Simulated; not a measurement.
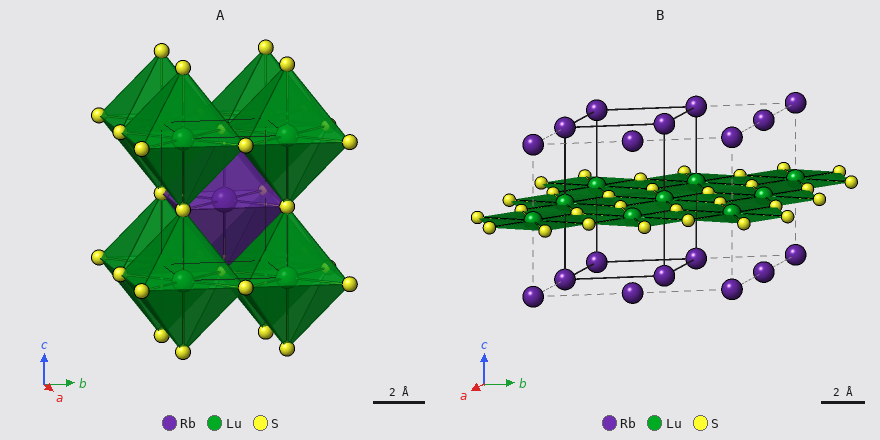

Two structures of RbLuS2, each relaxed to rest (conventional cells in solid outline, small ones repeated, not to one scale). Method: DFT PBE, scalar-relativistic, plane waves, PAW, without spin polarisation.

Characterise the two forms.

A: 4 atoms a cell on a primitive tetragonal lattice, P4/mmm. B: 4 atoms a cell on a primitive hexagonal lattice, P6/mmm.

Which form lies lower?

A is lower, by 640 meV/atom at this level of theory (energies at zero smearing). Volumes: A 25.9, B 36.8 Å³/atom.

One or both may be structure types tried for this composition rather than known phases.

Of two timed runs behind this (PBE cell relaxation), the shorter took 51 s of wall time and the longer 60 s, on one thread of Arm Neoverse V1 or Intel Xeon 6975P-C (Granite Rapids). Shared hosts; development build.
